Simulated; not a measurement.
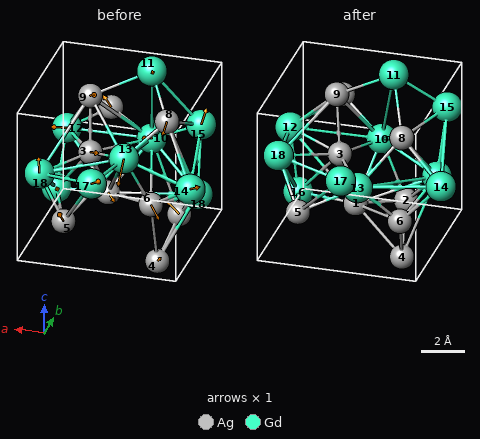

The structure of an amorphous cell of composition GdAg (coarse preliminary run) before (left) and after (right) a relaxation, at one scale. The orange arrows give the displacements, at their true length.

The picture is a ball-and-stick view of the cell of the calculation, seen from a free direction.

The calculation used an electronic-structure code, DFT PBEsol, scalar-relativistic, plane waves, PAW.

The input:
```yaml
crystal:
  lattice:
    - [7.7012141071, 0.0, 0.0]
    - [0.0, 7.7012141071, 0.0]
    - [0.0, 0.0, 7.7012141071]
  atoms:
    - { symbol: Ag, position: [0.4858316874, 0.2061717687, 0.4347976366] }
    - { symbol: Ag, position: [0.0242401738, 0.1629037994, 0.3740837703] }
    - { symbol: Ag, position: [0.6826857792, 0.4970106358, 0.5394131634] }
    - { symbol: Ag, position: [0.1561886987, 0.1413474373, 0.0470891254] }
    - { symbol: Ag, position: [0.8206974127, 0.3873788651, 0.1039130703] }
    - { symbol: Ag, position: [0.3067092033, 0.5168187351, 0.2259742513] }
    - { symbol: Ag, position: [0.4872509857, 0.278326273, 0.9803108708] }
    - { symbol: Ag, position: [0.3211877313, 0.9156633942, 0.5937089678] }
    - { symbol: Ag, position: [0.744227586, 0.7067331751, 0.8119674963] }
    - { symbol: Gd, position: [0.2822100392, 0.4544614656, 0.7110355125], spin: 7.71 }
    - { symbol: Gd, position: [0.4311761199, 0.9681879105, 0.8953428552], spin: 7.71 }
    - { symbol: Gd, position: [0.7571615574, 0.2458959804, 0.8172084652], spin: 7.71 }
    - { symbol: Gd, position: [0.553534154, 0.7794595511, 0.3752832717], spin: 7.71 }
    - { symbol: Gd, position: [0.1467422479, 0.8181414895, 0.2058720174], spin: 7.71 }
    - { symbol: Gd, position: [0.0461369535, 0.7156547756, 0.7093950118], spin: 7.71 }
    - { symbol: Gd, position: [0.7612432555, 0.0337496699, 0.5136072123], spin: 7.71 }
    - { symbol: Gd, position: [0.7952148083, 0.9048900337, 0.1082648955], spin: 7.71 }
    - { symbol: Gd, position: [0.0027749632, 0.4916947145, 0.3520044956], spin: 7.71 }
basis:
  ecutwfc: 420
kpoints:
  mp_grid: { grid: [1, 1, 1] }
hamiltonian:
  xc: pbesol
scf:
  occupations: { method: gaussian, width: 0.1 }
  lower_state_search: "off"
  convergence: { dr2_threshold: 0.0001 }
output:
  forces: true
  stress: false
  eigenvalues: true
  populations: true
magnetization:
  spin_polarized: true
relax:
  adjacent_minimum: "off"
  f_tol: 0.3
  max_steps: 10
```

Command:
```bash
dft run input.yaml --threads 8 --pin off --max-ram 14336MiB --backend cpu --events-out ev --progress --plain --runs-dir out
```

Question: What changed between the two?

Answer: The relaxation stopped without meeting its thresholds, so the last structure isn't shown to be converged. It used up its limit of 10 steps. The atom that moves furthest is Gd13 (1.40 Å along [0 −2 −3]). Largest moves by element: Gd 1.40 Å, Ag 0.92 Å. The lattice vectors keep their values. Among the contacts that change: Ag7–Gd13 4.940 → 3.057 Å, Ag9–Gd13 4.614 → 3.071 Å, Ag6–Gd12 5.672 → 4.189 Å, Gd10–Gd15 2.711 → 4.103 Å. New near contacts form, among them: Ag1–Ag2 (3.60 → 2.73 Å), Ag1–Ag7 (3.54 → 2.83 Å), Ag5–Ag6 (3.99 → 2.80 Å), Ag7–Gd13 (4.94 → 3.06 Å). Near contacts open, among them: Gd10–Gd15 (2.71 → 4.10 Å). Bond angles that change, for instance: Gd10–Ag1–Gd16 123.0° → 94.0°, Ag6–Ag1–Gd10 71.4° → 98.3°, Gd10–Ag1–Gd17 173.8° → 151.0°. After 9 geometry steps the energy has fallen by 13.083 eV per cell of the calculation. The largest force component goes from 3.7 to 0.37 eV/Å.

Limits of the set-up: the k-point mesh may be coarse for a cell with partly filled bands; the periodic images lie only 7.7 Å apart, so the values are limited by the cell's size.

Run time: the PBEsol relaxation behind this (18 atoms in its input) lasted 62 s of wall time on 8 threads of Arm Neoverse V1, with a peak memory of 0.99 GiB. The host was shared, and the program was a development build.
